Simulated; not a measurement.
## Run report: BaZrO3, single-point calculation (part 2 of 2)

Continued. System: BaZrO3 (Pm-3m, 5 atoms in the cell). Method: DFT, PBE, plane waves, PAW, spin-orbit coupling; cutoff 420 eV, 6×6×6 k-mesh, Gaussian smearing of 0.05 eV. The structure was built on a prototype by a generator; it need not be a known phase.

Geometry of the input (Å; fractional positions):
```
4.2272  0.0000  0.0000
0.0000  4.2272  0.0000
0.0000  0.0000  4.2272
Ba 0.0000  0.0000  0.0000
Zr 0.5000  0.5000  0.5000
O  0.0000  0.5000  0.5000
O  0.5000  0.5000  0.0000
O  0.5000  0.0000  0.5000
```

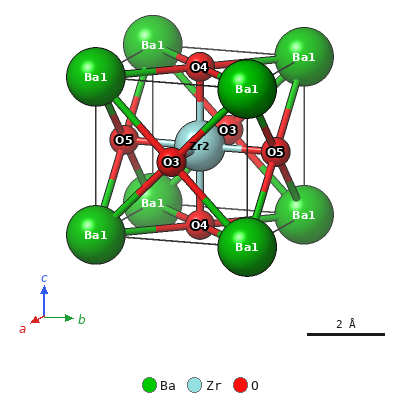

Fig. 1: The structure as given in the input (ball-and-stick view of the cell of the calculation, seen slightly off an axis; atoms are numbered from 1 in the order of the input).

## Output, continued
```
--- Forces (eV/Å), atoms counted from 1 ---
  atom   1  Ba    -0.00000000    -0.00000000     0.00000000
  atom   2  Zr    -0.00000000     0.00000000     0.00000000
  atom   3  O      0.00000000     0.00000000     0.00000000
  atom   4  O     -0.00000000    -0.00000000     0.00000000
  atom   5  O     -0.00000000     0.00000000     0.00000000
  max |Σ_I F_I| component: 4.09e-28 eV/Å
--- Stress (GPa, compression-positive) ---
        0.000016      -0.000000       0.000000
       -0.000000       0.000016       0.000000
        0.000000       0.000000       0.000016
  P = ⅓ Tr σ = 0.0000 GPa (0.000 kbar)
--- Band table (eV; the first three rows and the last of 20) ---
  k-point 0: bands = ["-37.6311", "-37.6311", "-16.9520", "-16.9520", "-15.7271", "-15.7271", "-15.2241", "-15.2241", "-15.2241", "-15.2241", "-6.7962", "-6.7962", "-6.5055", "-6.5055", "-6.5055", "-6.5055", "-2.2879", "-2.2879", "-0.2898", "-0.2898", "-0.2898", "-0.2898", "7.8434", "7.8434", "8.1265", "8.1265", "8.1265", "8.1265", "8.5325", "8.5325", "8.5325", "8.5325", "8.5471", "8.5471", "9.1943", "9.1943", "9.3134", "9.3134", "9.3134", "9.3134", "12.6528"]
  k-point 1: bands = ["-37.6304", "-37.6304", "-16.9679", "-16.9679", "-15.7292", "-15.7292", "-15.2479", "-15.2479", "-15.2224", "-15.2224", "-6.7976", "-6.7976", "-6.5005", "-6.5005", "-6.3393", "-6.3393", "-2.2615", "-2.2615", "-0.2714", "-0.2714", "-0.2565", "-0.2565", "7.5574", "7.5574", "7.9079", "7.9079", "8.0381", "8.0381", "8.2982", "8.2982", "8.3160", "8.3160", "8.3646", "8.3646", "8.6542", "8.6542", "9.1477", "9.1477", "9.2269", "9.2269", "12.7545"]
  k-point 2: bands = ["-37.6291", "-37.6291", "-17.0010", "-17.0010", "-15.7378", "-15.7378", "-15.2855", "-15.2855", "-15.2190", "-15.2190", "-6.8894", "-6.8894", "-6.4905", "-6.4905", "-5.8887", "-5.8887", "-2.2103", "-2.2103", "-0.2342", "-0.2342", "-0.1892", "-0.1892", "6.4942", "6.4942", "7.7098", "7.7098", "7.8128", "7.8128", "7.9174", "7.9174", "7.9842", "7.9842", "8.0011", "8.0011", "8.0597", "8.0597", "9.0321", "9.0321", "9.1180", "9.1180", "12.9292"]
  k-point 19: bands = ["-37.6232", "-37.6232", "-17.1067", "-17.1067", "-15.6111", "-15.6111", "-15.4578", "-15.4578", "-15.4578", "-15.4578", "-5.7738", "-5.7738", "-5.5957", "-5.5957", "-5.5957", "-5.5957", "-2.6251", "-2.6251", "-0.7978", "-0.7978", "-0.7978", "-0.7978", "5.8652", "5.8652", "5.8652", "5.8652", "6.0411", "6.0411", "6.8174", "6.8174", "7.1265", "7.1265", "7.1265", "7.1265", "9.4862", "9.4862", "9.5038", "9.5038", "9.5038", "9.5038", "15.4509"]
```

## File rho_z.tsv
```
# z_ang	rho[e/angstrom^3]	m_x[e/angstrom^3]	m_y[e/angstrom^3]	m_z[e/angstrom^3]	m_norm[e/angstrom^3]
# format = dft-planar-average/11
# lattice	4.227174888	0.000000000	0.000000000
# lattice	0.000000000	4.227174888	0.000000000
# lattice	0.000000000	0.000000000	4.227174888
# sites	5
# site	56	0.000000000	0.000000000	0.000000000
# site	40	2.113587444	2.113587444	2.113587444
# site	8	0.000000000	2.113587444	2.113587444
# site	8	2.113587444	2.113587444	0.000000000
# site	8	2.113587444	0.000000000	2.113587444
0.000000	6.660582e-1	0.000000e0	0.000000e0	0.000000e0	0.000000e0
0.117422	6.490118e-1	0.000000e0	0.000000e0	0.000000e0	0.000000e0
0.234843	6.000659e-1	0.000000e0	0.000000e0	0.000000e0	0.000000e0
0.352265	5.276966e-1	0.000000e0	0.000000e0	0.000000e0	0.000000e0
0.469686	4.459392e-1	0.000000e0	0.000000e0	0.000000e0	0.000000e0
0.587108	3.673915e-1	0.000000e0	0.000000e0	0.000000e0	0.000000e0
0.704529	2.979804e-1	0.000000e0	0.000000e0	0.000000e0	0.000000e0
0.821951	2.403777e-1	0.000000e0	0.000000e0	0.000000e0	0.000000e0
0.939372	1.996295e-1	0.000000e0	0.000000e0	0.000000e0	0.000000e0
1.056794	1.817256e-1	0.000000e0	0.000000e0	0.000000e0	0.000000e0
1.174215	1.927700e-1	0.000000e0	0.000000e0	0.000000e0	0.000000e0
1.291637	2.408973e-1	0.000000e0	0.000000e0	0.000000e0	0.000000e0
1.409058	3.338702e-1	0.000000e0	0.000000e0	0.000000e0	0.000000e0
1.526480	4.772438e-1	0.000000e0	0.000000e0	0.000000e0	0.000000e0
1.643901	6.680019e-1	0.000000e0	0.000000e0	0.000000e0	0.000000e0
1.761323	8.811274e-1	0.000000e0	0.000000e0	0.000000e0	0.000000e0
1.878744	1.072230e0	0.000000e0	0.000000e0	0.000000e0	0.000000e0
1.996166	1.200504e0	0.000000e0	0.000000e0	0.000000e0	0.000000e0
2.113587	1.244920e0	0.000000e0	0.000000e0	0.000000e0	0.000000e0
2.231009	1.200504e0	0.000000e0	0.000000e0	0.000000e0	0.000000e0
2.348430	1.072230e0	0.000000e0	0.000000e0	0.000000e0	0.000000e0
2.465852	8.811274e-1	0.000000e0	0.000000e0	0.000000e0	0.000000e0
2.583274	6.680019e-1	0.000000e0	0.000000e0	0.000000e0	0.000000e0
2.700695	4.772438e-1	0.000000e0	0.000000e0	0.000000e0	0.000000e0
2.818117	3.338702e-1	0.000000e0	0.000000e0	0.000000e0	0.000000e0
2.935538	2.408973e-1	0.000000e0	0.000000e0	0.000000e0	0.000000e0
3.052960	1.927700e-1	0.000000e0	0.000000e0	0.000000e0	0.000000e0
3.170381	1.817256e-1	0.000000e0	0.000000e0	0.000000e0	0.000000e0
3.287803	1.996295e-1	0.000000e0	0.000000e0	0.000000e0	0.000000e0
3.405224	2.403777e-1	0.000000e0	0.000000e0	0.000000e0	0.000000e0
3.522646	2.979804e-1	0.000000e0	0.000000e0	0.000000e0	0.000000e0
3.640067	3.673915e-1	0.000000e0	0.000000e0	0.000000e0	0.000000e0
3.757489	4.459392e-1	0.000000e0	0.000000e0	0.000000e0	0.000000e0
3.874910	5.276966e-1	0.000000e0	0.000000e0	0.000000e0	0.000000e0
3.992332	6.000659e-1	0.000000e0	0.000000e0	0.000000e0	0.000000e0
4.109753	6.490118e-1	0.000000e0	0.000000e0	0.000000e0	0.000000e0
```

## File v_z.tsv
```
# z_ang	v_es[eV]	v_tot[eV]	b_x[eV]	b_y[eV]	b_z[eV]
# format = dft-planar-average/11
# xc	pbe
# density_cutoff_ev	1680
# datasets	Ba=:simpson_from_first_knot:soft	Zr=:simpson_from_first_knot:soft	O=:simpson_from_first_knot:soft
# lattice	4.227174888	0.000000000	0.000000000
# lattice	0.000000000	4.227174888	0.000000000
# lattice	0.000000000	0.000000000	4.227174888
# sites	5
# site	56	0.000000000	0.000000000	0.000000000
# site	40	2.113587444	2.113587444	2.113587444
# site	8	0.000000000	2.113587444	2.113587444
# site	8	2.113587444	2.113587444	0.000000000
# site	8	2.113587444	0.000000000	2.113587444
0.000000	1.352323e0	-1.055083e1	0.000000e0	0.000000e0	0.000000e0
0.117422	1.616530e0	-1.019852e1	0.000000e0	0.000000e0	0.000000e0
0.234843	2.367524e0	-9.184320e0	0.000000e0	0.000000e0	0.000000e0
0.352265	3.494663e0	-7.647119e0	0.000000e0	0.000000e0	0.000000e0
0.469686	4.877749e0	-5.729414e0	0.000000e0	0.000000e0	0.000000e0
0.587108	6.414532e0	-3.590008e0	0.000000e0	0.000000e0	0.000000e0
0.704529	7.809760e0	-1.606166e0	0.000000e0	0.000000e0	0.000000e0
0.821951	8.826533e0	-9.247731e-2	0.000000e0	0.000000e0	0.000000e0
0.939372	9.577624e0	9.483021e-1	0.000000e0	0.000000e0	0.000000e0
1.056794	1.001933e1	1.517310e0	0.000000e0	0.000000e0	0.000000e0
1.174215	1.000113e1	1.437210e0	0.000000e0	0.000000e0	0.000000e0
1.291637	9.498053e0	4.630229e-1	0.000000e0	0.000000e0	0.000000e0
1.409058	8.352664e0	-1.474831e0	0.000000e0	0.000000e0	0.000000e0
1.526480	6.226253e0	-4.525164e0	0.000000e0	0.000000e0	0.000000e0
1.643901	3.611927e0	-8.099001e0	0.000000e0	0.000000e0	0.000000e0
1.761323	1.156393e0	-1.137537e1	0.000000e0	0.000000e0	0.000000e0
1.878744	-8.866726e-1	-1.404592e1	0.000000e0	0.000000e0	0.000000e0
1.996166	-2.263883e0	-1.581876e1	0.000000e0	0.000000e0	0.000000e0
2.113587	-2.749487e0	-1.642562e1	0.000000e0	0.000000e0	0.000000e0
2.231009	-2.263883e0	-1.581876e1	0.000000e0	0.000000e0	0.000000e0
2.348430	-8.866726e-1	-1.404592e1	0.000000e0	0.000000e0	0.000000e0
2.465852	1.156393e0	-1.137537e1	0.000000e0	0.000000e0	0.000000e0
2.583274	3.611927e0	-8.099001e0	0.000000e0	0.000000e0	0.000000e0
2.700695	6.226253e0	-4.525164e0	0.000000e0	0.000000e0	0.000000e0
2.818117	8.352664e0	-1.474831e0	0.000000e0	0.000000e0	0.000000e0
2.935538	9.498053e0	4.630229e-1	0.000000e0	0.000000e0	0.000000e0
3.052960	1.000113e1	1.437210e0	0.000000e0	0.000000e0	0.000000e0
3.170381	1.001933e1	1.517310e0	0.000000e0	0.000000e0	0.000000e0
3.287803	9.577624e0	9.483021e-1	0.000000e0	0.000000e0	0.000000e0
3.405224	8.826533e0	-9.247731e-2	0.000000e0	0.000000e0	0.000000e0
3.522646	7.809760e0	-1.606166e0	0.000000e0	0.000000e0	0.000000e0
3.640067	6.414532e0	-3.590008e0	0.000000e0	0.000000e0	0.000000e0
3.757489	4.877749e0	-5.729414e0	0.000000e0	0.000000e0	0.000000e0
3.874910	3.494663e0	-7.647119e0	0.000000e0	0.000000e0	0.000000e0
3.992332	2.367524e0	-9.184320e0	0.000000e0	0.000000e0	0.000000e0
4.109753	1.616530e0	-1.019852e1	0.000000e0	0.000000e0	0.000000e0
```

## Results in brief

| quantity | value |
| --- | --- |
| outcome | converged |
| space group (tolerance 0.01 Å) | Pm-3m (221) |
| electrons treated | 40 |
| free energy | −11850.3134 eV |
| Fermi energy | 11.079 eV |
| gap on the k-point mesh | 3.15 eV |
| net moment of the cell | 0.00 μB |
| integrated absolute moment | 0.00 μB |
| pressure | 0.00 GPa |
| largest force (length of the vector) | under 0.001 eV/Å |
| hardware | 4 threads of Arm Neoverse N1, 16 GiB of memory available, shared host |
| wall time | 16 s (CPU time 60 s) |
| peak memory | 0.81 GiB |

## Notes

Settings noted for this run: accuracy = "high", scf.n_extra_bands = 1.
